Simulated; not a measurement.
## Geometry relaxation, with input and output: AlAs (part 1 of 2)

System: AlAs (F-43m, 2 atoms in the cell).
Method: DFT, PBE, PAW with the program's default frozen-core files, scalar-relativistic, no spin polarisation.

The structure was built on a prototype by a generator; it need not be a known phase. It belongs to a series of runs on one base structure; here: bulk cell relaxed. Figures and captions count atoms from 1; the log counts them from 0 in places.

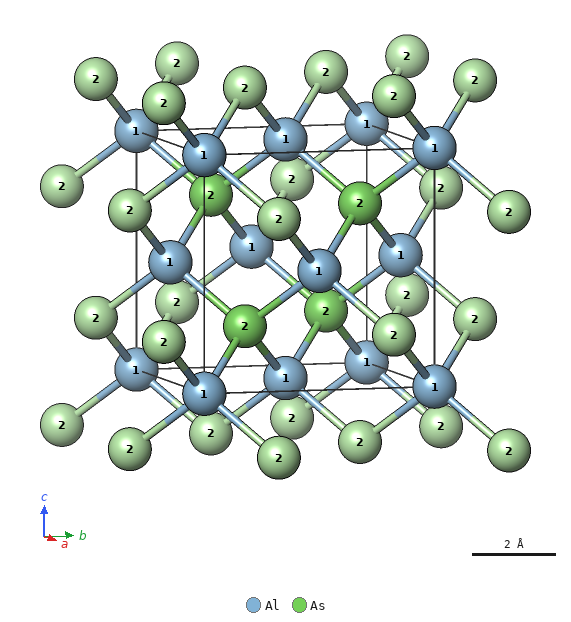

**Figure 1.** The input geometry (ball-and-stick view of the cell 4 times as large as that of the calculation, set on its symmetry axes, seen slightly off an axis; neighbours outside the cell are drawn fainter; atoms are numbered from 1 in the order of the input).

Input:
```yaml
crystal:
  lattice:
    - [0.0, 2.892969766, 2.892969766]
    - [2.892969766, 0.0, 2.892969766]
    - [2.892969766, 2.892969766, 0.0]
  atoms:
    - { symbol: Al, position: [0.0, 0.0, 0.0] }
    - { symbol: As, position: [0.25, 0.25, 0.25] }
kpoints:
  mp_grid: { grid: [10, 10, 10] }
scf:
  occupations: { method: fermi_dirac, width: 0.02 }
hamiltonian:
  xc: pbe
  pseudopotentials: { kind: paw }
output:
  forces: true
  stress: true
  write_density: true
  write_potential: true
  elf: true
  volumetric_format: npy
relax:
  f_tol: 0.005
  max_steps: 40
  cell: {}
```

Hardware: 1 thread of Intel Xeon (Granite Rapids), 64 GiB of memory available, shared host.

Command:
```bash
dft run input.yaml --threads 1 --pin off --max-ram 3584MiB --backend cpu --events-out ev --progress --plain --runs-dir out
```

The program's output:
```
Engine: dft, x86_64-unknown-linux-gnu
Pseudopotentials: kind: paw
Pseudopotential: Al, paw, valence charge 3, recommended cutoff 420 eV (normal), Al.paw
Pseudopotential: As, paw, valence charge 15, recommended cutoff 420 eV (normal), As.paw
Functional definition: PBE
  parameter kappa = 0.804
  parameter beta = 0.06672455060314922
  exchange = pbe_x(kappa = kappa, mu = beta*pi^2/3)
  correlation = pbe_c(beta = beta)
Crystal: 2 atoms, lattice volume = 48.424 Å³
Basis set: ecut = 420 eV, 941 PW (Γ), exchange–correlation on 60×60×60 points (8 copies of the dense FFT grid, shifted against one another)
Bands: 13, of which v1, the nominal top of the filled ones, is band 9 counted from 1 (8 counted from 0)
Symmetry: 24 space group operations
Space group: F-43m (ITA 216), of the structure as read, at distance tolerance 3.6e-5 Å
k-points: 47 of 1000 (time reversal used)
Non-local potential: Al, projectors of the file, l = 0: 2, l = 1: 2, l = 2: 1
Non-local potential: As, projectors of the file, l = 0: 2, l = 1: 2, l = 2: 3, l = 3: 1
PAW form: soft (Blöchl's): semilocal exchange-correlation on the pseudo side does not see the compensation charge
PAW one-centre angular grid: Al, 110 points (default); XC on 64 Gauss nodes
PAW one-centre angular grid: As, 590 points (default); XC on 64 Gauss nodes
Initial density: superposition of atomic densities (neutral atoms: chi_scale 0, normalization atom), corrected by the library's trained network
Initial wavefunctions: pseudopotential atomic-orbital guess
Functional: x = pbe(κ = 0.804, μ = 0.2195149727645171), c = pbe(β = 0.06672455060314922)
SCF iter   1: F=—  HF=-5394.608194 eV  |F-HF|=—  |Δ(HF+E_count)|=         —  Δρ=1.95e-3  dr2=3.51e-3  ethr=1.77e-3  ⟨swp⟩=6.0  Hψ=3806  notcnv=0
preconditioner: auto → none  [insulator: Δε(μ)=1.521 eV  Ē_g=9.561 eV  σ=0.020 eV  W_gap=1.00  n_scr=14 (ndim 8)  ℏωp=15.1 eV  f_vac=0.012  D(μ)=0.00/eV (n_scr^D=0)  ε∞_Penn≈3.5]
SCF iter   2: F=—  HF=-5394.607136 eV  |F-HF|=—  |Δ(HF+E_count)|=   1.06e-3  Δρ=5.76e-4  dr2=1.70e-4  ethr=1.95e-5  ⟨swp⟩=2.0  Hψ=1310  notcnv=0
SCF iter   3: F=—  HF=-5394.607180 eV  |F-HF|=—  |Δ(HF+E_count)|=   4.42e-5  Δρ=2.29e-4  dr2=2.24e-5  ethr=9.47e-7  ⟨swp⟩=1.7  Hψ=703  notcnv=0
SCF iter   4: F=—  HF=-5394.607205 eV  |F-HF|=—  |Δ(HF+E_count)|=   2.44e-5  Δρ=3.75e-5  dr2=4.06e-7  ethr=1.24e-7  ⟨swp⟩=2.0  Hψ=799  notcnv=0
iter 5 did not close the SCF: its close was put off for the readings that it lacked (scf_convergence_deferred on its scf_iter line)
SCF iter   5: F=-5394.607205 eV  HF=-5394.607205 eV  |F-HF|=3.11e-8  |Δ(HF+E_count)|=   3.78e-7  Δρ=7.71e-6  dr2=2.34e-8  ethr=2.26e-9  ⟨swp⟩=2.0  Hψ=1034  notcnv=0
SCF iter   6: F=-5394.607205 eV  HF=-5394.607205 eV  |F-HF|=1.11e-9  |Δ(HF+E_count)|=   1.68e-9  Δρ=1.43e-6  dr2=6.43e-10  ethr=1.30e-10  ⟨swp⟩=5.0  Hψ=3215  notcnv=0
SCF 1 converged in 6 iterations: F = -5394.607205 eV  dr2 = 6.43e-10
  greatest PAW one-centre occupation: 0.999 electrons in one spin orbital (limit 2), on the As atom at site 1 (counted from 0), in its partial waves of l = 2
relax step   1: F+E_penalty+E_count = -5394.60720511 eV  Δ(F+E_penalty+E_count) = +0.000e0 eV  max|allowed force component| = 9.946e-17 eV/Å  Δτ_max = 0.0000 Å  P = -1.885 GPa  Ω = 48.424 Å³  (6 SCF iters, dr2 threshold 1.00e-7 eV, accepted)
Crystal: 2 atoms, lattice volume = 47.090 Å³
Initial density: handed on by an earlier stage of this run
Initial wavefunctions: those handed on with the density
iter 1 solved again at ethr=5.32e-6 eV; its pass at ethr=3.10e-3 eV (dr2=9.58e-4 eV) is discarded
SCF iter   1: F=—  HF=-5394.616186 eV  |F-HF|=—  |Δ(HF+E_count)|=         —  Δρ=1.14e-3  dr2=9.52e-4  ethr=5.32e-6  ⟨swp⟩=1.2  Hψ=4209  notcnv=0
preconditioner: auto → none  [insulator: Δε(μ)=1.517 eV  Ē_g=9.725 eV  σ=0.020 eV  W_gap=1.00  n_scr=14 (ndim 8)  ℏωp=15.3 eV  f_vac=0.004  D(μ)=0.00/eV (n_scr^D=0)  ε∞_Penn≈3.5]
SCF iter   2: F=—  HF=-5394.615993 eV  |F-HF|=—  |Δ(HF+E_count)|=   1.93e-4  Δρ=4.94e-4  dr2=1.26e-4  ethr=5.29e-6  ⟨swp⟩=2.4  Hψ=769  notcnv=0
SCF iter   3: F=—  HF=-5394.615994 eV  |F-HF|=—  |Δ(HF+E_count)|=   1.29e-6  Δρ=1.27e-4  dr2=1.31e-5  ethr=7.00e-7  ⟨swp⟩=2.9  Hψ=1047  notcnv=0
SCF iter   4: F=—  HF=-5394.615992 eV  |F-HF|=—  |Δ(HF+E_count)|=   2.59e-6  Δρ=3.85e-5  dr2=4.35e-7  ethr=7.27e-8  ⟨swp⟩=2.0  Hψ=1034  notcnv=0
SCF iter   5: F=-5394.615992 eV  HF=-5394.615992 eV  |F-HF|=6.84e-9  |Δ(HF+E_count)|=   4.32e-7  Δρ=4.53e-6  dr2=7.20e-9  ethr=1.11e-9  ⟨swp⟩=8.0  Hψ=3043  notcnv=0
SCF 2 converged in 5 iterations: F = -5394.615992 eV  dr2 = 7.20e-9
relax step   2: F+E_penalty+E_count = -5394.61599201 eV  Δ(F+E_penalty+E_count) = -8.787e-3 eV  max|allowed force component| = 2.414e-17 eV/Å  Δτ_max = 0.0000 Å  P = -0.128 GPa  Ω = 47.090 Å³  energy of the carried Pulay correction = +2.246e-4 eV  (5 SCF iters, dr2 threshold 2.00e-7 eV, accepted)
Crystal: 2 atoms, lattice volume = 46.996 Å³
iter 1 solved again at ethr=2.92e-8 eV; its pass at ethr=3.10e-3 eV (dr2=5.25e-6 eV) is discarded
SCF iter   1: F=—  HF=-5394.616040 eV  |F-HF|=—  |Δ(HF+E_count)|=         —  Δρ=8.16e-5  dr2=4.99e-6  ethr=2.92e-8  ⟨swp⟩=2.7  Hψ=4049  notcnv=0
preconditioner: auto → none  [insulator: Δε(μ)=1.505 eV  Ē_g=9.731 eV  σ=0.020 eV  W_gap=1.00  n_scr=14 (ndim 8)  ℏωp=15.3 eV  f_vac=0.006  D(μ)=0.00/eV (n_scr^D=0)  ε∞_Penn≈3.5]
SCF iter   2: F=—  HF=-5394.616044 eV  |F-HF|=—  |Δ(HF+E_count)|=   3.98e-6  Δρ=3.66e-5  dr2=7.11e-7  ethr=2.77e-8  ⟨swp⟩=2.3  Hψ=752  notcnv=0
SCF iter   3: F=—  HF=-5394.616044 eV  |F-HF|=—  |Δ(HF+E_count)|=   4.18e-8  Δρ=9.65e-6  dr2=7.83e-8  ethr=3.95e-9  ⟨swp⟩=2.9  Hψ=1043  notcnv=0
SCF iter   4: F=-5394.616044 eV  HF=-5394.616044 eV  |F-HF|=2.56e-9  |Δ(HF+E_count)|=   1.49e-8  Δρ=3.00e-6  dr2=2.66e-9  ethr=2.26e-10  ⟨swp⟩=7.0  Hψ=3290  notcnv=0
SCF 3 converged in 4 iterations: F = -5394.616044 eV  dr2 = 2.66e-9
relax step   3: F+E_penalty+E_count = -5394.61604381 eV  Δ(F+E_penalty+E_count) = -5.180e-5 eV  max|allowed force component| = 1.995e-17 eV/Å  Δτ_max = 0.0000 Å  P = +0.006 GPa  Ω = 46.996 Å³  energy of the carried Pulay correction = +2.407e-4 eV  (4 SCF iters, dr2 threshold 4.07e-8 eV, accepted)
Initial wavefunctions: pseudopotential atomic-orbital guess (no wavefunctions were taken with the density)
iter 1 solved again at ethr=1.42e-7 eV; its pass at ethr=3.10e-3 eV (dr2=2.56e-5 eV) is discarded
SCF iter   1: F=—  HF=-5394.615826 eV  |F-HF|=—  |Δ(HF+E_count)|=         —  Δρ=1.60e-5  dr2=2.71e-8  ethr=1.42e-7  ⟨swp⟩=2.9  Hψ=5289  notcnv=0
SCF iter   2: F=—  HF=-5394.615831 eV  |F-HF|=—  |Δ(HF+E_count)|=   4.98e-6  Δρ=9.26e-6  dr2=1.49e-8  ethr=1.50e-10  ⟨swp⟩=2.1  Hψ=1037  notcnv=0
SCF iter   3: F=—  HF=-5394.615831 eV  |F-HF|=—  |Δ(HF+E_count)|=   4.68e-8  Δρ=3.37e-6  dr2=1.98e-9  ethr=8.27e-11  ⟨swp⟩=2.0  Hψ=799  notcnv=0
SCF iter   4: F=—  HF=-5394.615831 eV  |F-HF|=—  |Δ(HF+E_count)|=   6.61e-9  Δρ=7.95e-7  dr2=8.35e-11  ethr=1.10e-11  ⟨swp⟩=2.0  Hψ=1034  notcnv=0
SCF iter   5: F=-5394.615831 eV  HF=-5394.615831 eV  |F-HF|=1.82e-12  |Δ(HF+E_count)|=  4.43e-10  Δρ=7.06e-8  dr2=1.78e-12  ethr=1.00e-12  ⟨swp⟩=5.7  Hψ=2303  notcnv=0
SCF 4 converged in 5 iterations: F = -5394.615831 eV  dr2 = 1.78e-12
relax step   4: F+E_penalty+E_count = -5394.61583060 eV  Δ(F+E_penalty+E_count) = +2.132e-4 eV  max|allowed force component| = 8.457e-18 eV/Å  Δτ_max = 0.0000 Å  P = +0.000 GPa  Ω = 46.996 Å³  stress off target by 5.61e-5 GPa  SCF on the basis re-selected at this cell (its energy is not comparable with the rows above)  (5 SCF iters)
```

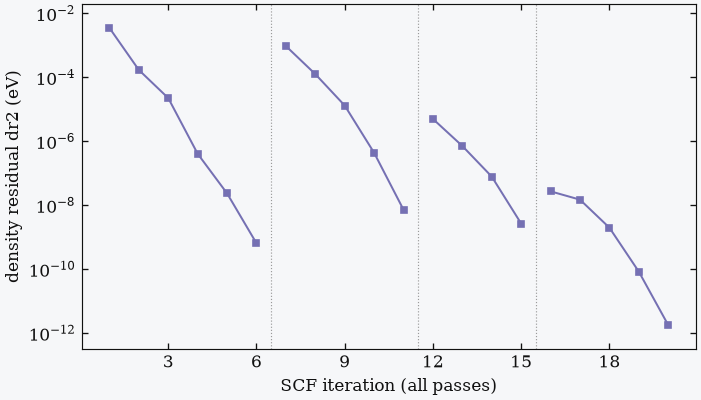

**Figure 2.** Convergence of the self-consistent field: density residual dr2 against the SCF iteration. The dotted lines part the SCF passes of the relaxation: geometry steps, rejected trials and re-solves on a re-selected basis. The passes take 6, 5, 4 and 5 iterations.

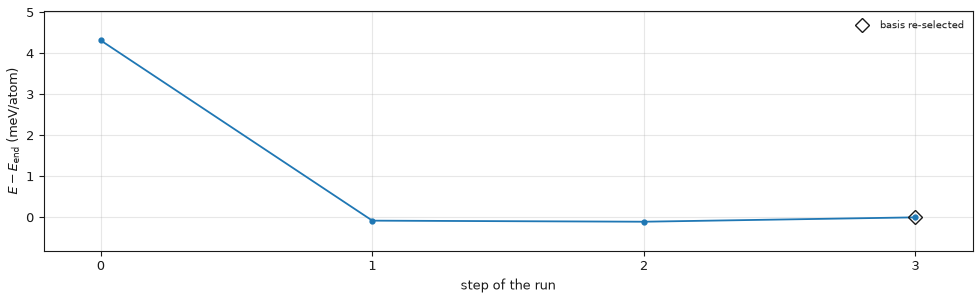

**Figure 3.** Progress of the relaxation, step by step (the first geometry is step 0 here and step 1 in the log).

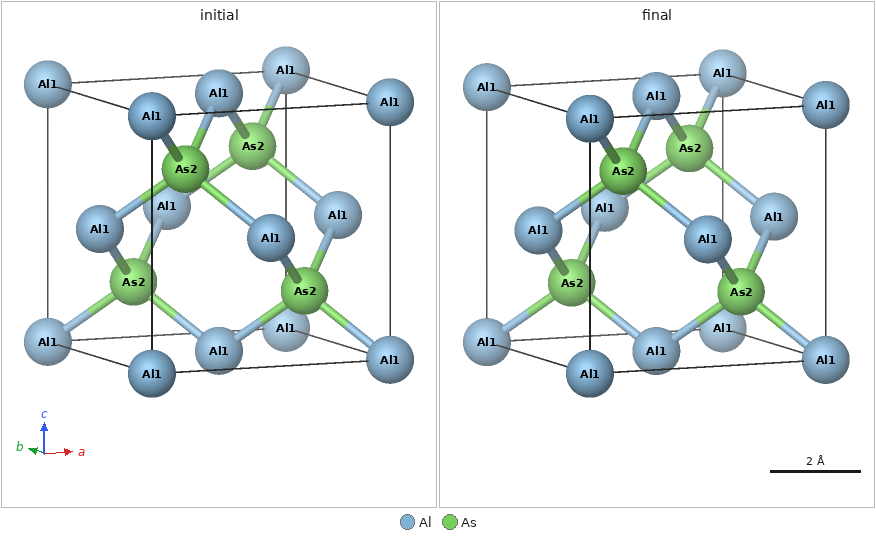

**Figure 4.** Before (left) and after (right) the relaxation, at one scale (ball-and-stick view of the cell 4 times as large as that of the calculation, set on its symmetry axes, seen slightly off an axis). Over 2 geometry steps the energy falls by 4.4 meV per atom. All forces vanish by symmetry, so only the cell relaxes. Pressure: −1.88 GPa at the start and 0.00 GPa at the end. No atom moves by more than 0.005 Å relative to the cell. The volume changes by −2.9 %, with a = b = c 5.786 → 5.728 Å (−1.0 %). Among the contacts that change: Al1–As2 2.505 → 2.481 Å. The space group stays F-43m (No. 216). A last SCF at the same geometry on a re-selected plane-wave basis shifts the energy by +0.1 meV per atom. (Atoms are counted from 1 in the order of the input.)

Time and hardware: the run behind this (2 atoms in its input) took 9 s (wall time) on one thread of Intel Xeon 6975P-C (Granite Rapids). The machine was shared, and the program was a development build.
